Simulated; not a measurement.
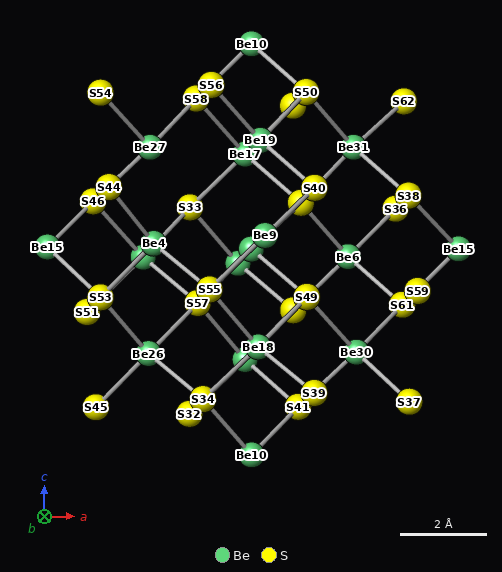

A defect cell of composition Be₃₁S₃₁, before the relaxation. The picture is a ball-and-stick view of the atoms within 5.8 Å of the atom that moves most (axes of the cell of the calculation (origin shifted)), seen from a free direction.

Method: DFT, PBEsol, PAW, plane waves.

(plane-wave cutoff 420 eV; k-point mesh 1 × 1 × 1; mesh shifted by (0.25, 0.25, 0.25); no spin polarisation; atoms relaxed in a fixed cell; force threshold 0.03 eV/Å; at most 80 steps)

```
CELL_PARAMETERS angstrom
9.67599 0.00000 0.00000
0.00000 9.67599 0.00000
0.00000 0.00000 9.67599
ATOMIC_POSITIONS crystal
Be 0.00078 0.00052 0.99900
Be 0.00153 0.99553 0.49652
Be 0.99604 0.50194 0.00107
Be 0.99461 0.50079 0.49655
Be 0.50245 0.99741 0.00479
Be 0.50003 0.99619 0.50017
Be 0.50342 0.49921 0.99916
Be 0.25178 0.25330 0.99765
Be 0.24894 0.24930 0.49990
Be 0.24903 0.74583 0.99976
Be 0.24871 0.75087 0.50092
Be 0.75256 0.24988 0.00037
Be 0.75360 0.24867 0.50312
Be 0.74598 0.75141 0.00164
Be 0.75284 0.75426 0.50388
Be 0.24969 0.99991 0.24894
Be 0.24992 0.00296 0.74896
Be 0.24902 0.50065 0.24577
Be 0.25412 0.49983 0.74839
Be 0.74740 0.99833 0.25034
Be 0.74970 0.00216 0.75300
Be 0.74785 0.49803 0.24848
Be 0.74988 0.50294 0.75000
Be 0.00082 0.25091 0.24824
Be 0.99989 0.24779 0.74762
Be 0.99842 0.75158 0.24563
Be 0.00206 0.74885 0.74715
Be 0.50021 0.24831 0.25053
Be 0.50064 0.24581 0.75098
Be 0.50408 0.74769 0.25097
Be 0.49721 0.74945 0.74951
S 0.12258 0.12326 0.12455
S 0.12429 0.12834 0.62735
S 0.12329 0.63081 0.12726
S 0.62306 0.12555 0.12379
S 0.62398 0.12236 0.62592
S 0.62454 0.62072 0.12235
S 0.62258 0.62409 0.62400
S 0.37738 0.37757 0.12608
S 0.37763 0.37456 0.62488
S 0.37073 0.87462 0.12589
S 0.37754 0.87627 0.62243
S 0.87460 0.37482 0.12859
S 0.87746 0.37462 0.62448
S 0.87868 0.87319 0.12271
S 0.87204 0.87368 0.62358
S 0.37512 0.12487 0.37775
S 0.37461 0.12414 0.87528
S 0.37549 0.62605 0.37658
S 0.37336 0.62333 0.87479
S 0.87364 0.12501 0.37140
S 0.87873 0.12399 0.87390
S 0.87380 0.62559 0.37329
S 0.87343 0.62255 0.87096
S 0.12240 0.37587 0.37662
S 0.12680 0.37548 0.87427
S 0.12645 0.87515 0.37751
S 0.12229 0.87321 0.87484
S 0.62866 0.37623 0.37521
S 0.62377 0.37822 0.87881
S 0.62436 0.87861 0.37575
S 0.62814 0.87879 0.87043
```

> Where does the relaxation end?

The largest moves, 0.57 Å, are those of Be11 and Be27. Be11 goes roughly along [1 1 −1]. Largest moves by element: Be 0.57 Å, S 0.07 Å. The lattice vectors keep their values. Among the contacts that change: Be11–S49 2.100 → 1.954 Å, Be15–S46 2.002 → 2.131 Å, Be19–S40 2.080 → 1.954 Å, Be15–S38 2.127 → 2.010 Å. Bond angles that change, for instance: Be11–S57–Be16 110.6° → 93.2°, Be6–S42–Be11 110.4° → 93.9°, S49–Be11–S57 109.7° → 123.0°. After 5 accepted moves (6 points after the start) the energy has fallen by 3.112 eV per cell of the calculation. Largest force component: 1.4 eV/Å at the start, 0.027 eV/Å at the end. 1 step only repeated the SCF at the same geometry.

History of the run:

```csv
step,"E − E(0), meV/atom","largest force component, eV/Å",note
0,0.00,1.3667,
1,-28.70,1.2265,
2,-45.93,0.4381,
3,-49.71,0.1822,
4,-50.03,0.1299,
5,-50.20,0.0275,
6,-50.20,0.0275,"same geometry, SCF repeated"
```

The end point in the same view:

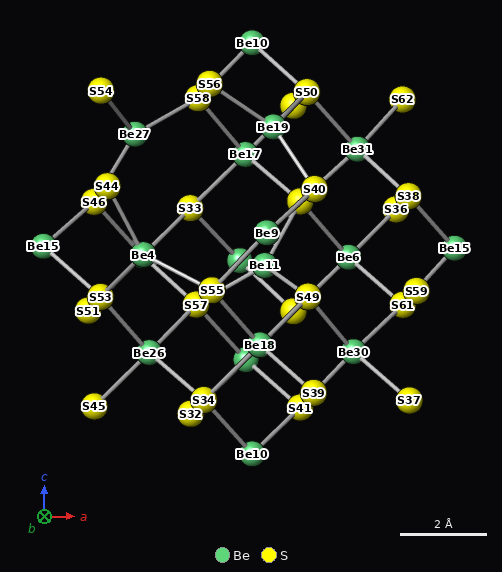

The PBEsol relaxation behind this (62 atoms in its input) took 21 s of wall time on 8 threads of Intel Xeon 6975P-C. Command: `dft run in.yaml --threads 8 --pin off --max-ram 13300MiB --runs-dir r --events-out ev --progress --plain`. The host was shared with other jobs. The program was a development build.
